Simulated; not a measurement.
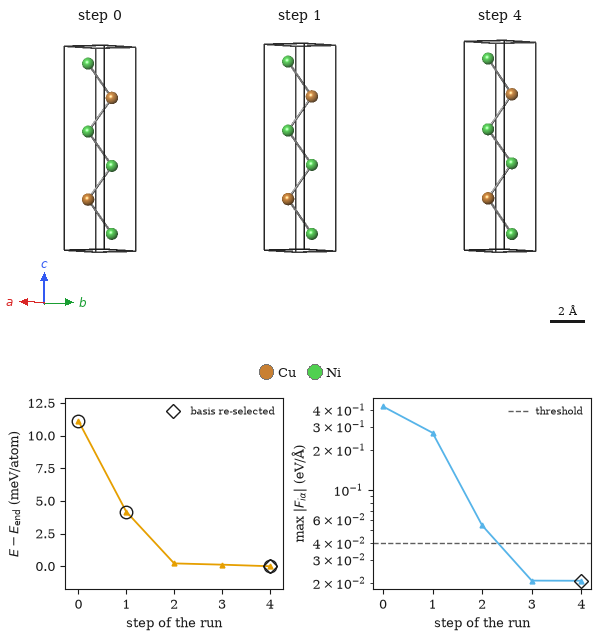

Frames of a relaxation of crystalline CuNi₂ (a generated structure, set up in P6_3/mmc) (coarse preliminary run), marked on the history of the run. Style: ball-and-stick. Shown: the cell of the calculation, from a free direction.

Computed with DFT PBE, scalar-relativistic, plane waves, PAW.

The input:
```yaml
crystal:
  lattice:
    - [2.49765736, 0.0, 0.0]
    - [-1.24882868, 2.16303472, 0.0]
    - [0.0, 0.0, 12.16901124]
  atoms:
    - { symbol: Cu, position: [0.33333333, 0.66666667, 0.75] }
    - { symbol: Cu, position: [0.66666667, 0.33333333, 0.25] }
    - { symbol: Ni, position: [0.33333333, 0.66666667, 0.08333333], spin: 2.0 }
    - { symbol: Ni, position: [0.33333333, 0.66666667, 0.41666667], spin: 2.0 }
    - { symbol: Ni, position: [0.66666667, 0.33333333, 0.91666667], spin: 2.0 }
    - { symbol: Ni, position: [0.66666667, 0.33333333, 0.58333333], spin: 2.0 }
basis:
  ecutwfc: 420
kpoints:
  mp_grid: { grid: [6, 6, 2] }
hamiltonian:
  xc: pbe
scf:
  occupations: { method: gaussian, width: 0.1 }
  lower_state_search: "off"
output:
  forces: true
  stress: true
  eigenvalues: true
  populations: true
magnetization:
  spin_polarized: true
relax:
  adjacent_minimum: "off"
  f_tol: 0.04
  max_steps: 70
  cell: { stress_tol: 0.4 }
```

Run as
```bash
dft run input.yaml --threads 1 --pin off --max-ram 2560MiB --backend cpu --events-out ev --progress --plain --runs-dir out
```

Q: Describe the path.

A: The largest moves relative to the cell, 0.034 Å, are those of Ni3, Ni4, Ni5 and Ni6. Ni4 goes along +c. Cu stays in place. The drawn cell changes as follows: a = b 2.498 → 2.499 Å (+0.1 %), c 12.169 → 12.461 Å (+2.4 %); the volume changes by +2.5 %. Near-neighbour distances that change, for instance: Cu1–Ni5 2.489 → 2.557 Å, Ni3–Ni5 2.489 → 2.473 Å. The space group stays P6_3/mmc (No. 194). After 3 accepted moves (4 points after the start) the energy has fallen by 11.1 meV per atom. Largest force component: 0.43 eV/Å at the start, 0.021 eV/Å at the end. The pressure goes from 4.49 to 0.09 GPa. The SCF was repeated once at an unchanged geometry on a basis and grid sized afresh for the cell, which shifted the energy by 0.1 meV per atom at most. The run took 39 s on 1 thread of Intel(R) Xeon(R) Platinum 8488C (Sapphire Rapids), on a shared host, peak memory 0.51 GiB. Energy changes below include the shifts from bases selected anew. From step 0 to 1: volume +1.2 %, energy −7.0 meV per atom. From step 1 to 4: Ni atoms move most (0.02 Å), volume +1.3 %, energy −4.2 meV per atom.

```
step  E − E(0), meV/atom  largest force component, eV/Å  pressure, GPa  volume, Å³/atom                      note
   0                0.00                         0.4250           4.49           10.957                          
   1               -6.95                         0.2695           2.26           11.085                          
   2              -10.91                         0.0543          -0.08           11.240                          
   3              -11.01                         0.0209           0.11           11.234                          
   4              -11.13                         0.0208           0.09           11.234  same geometry, new basis
```

Limits of the set-up: the k-point mesh may be coarse for a cell with partly filled bands.
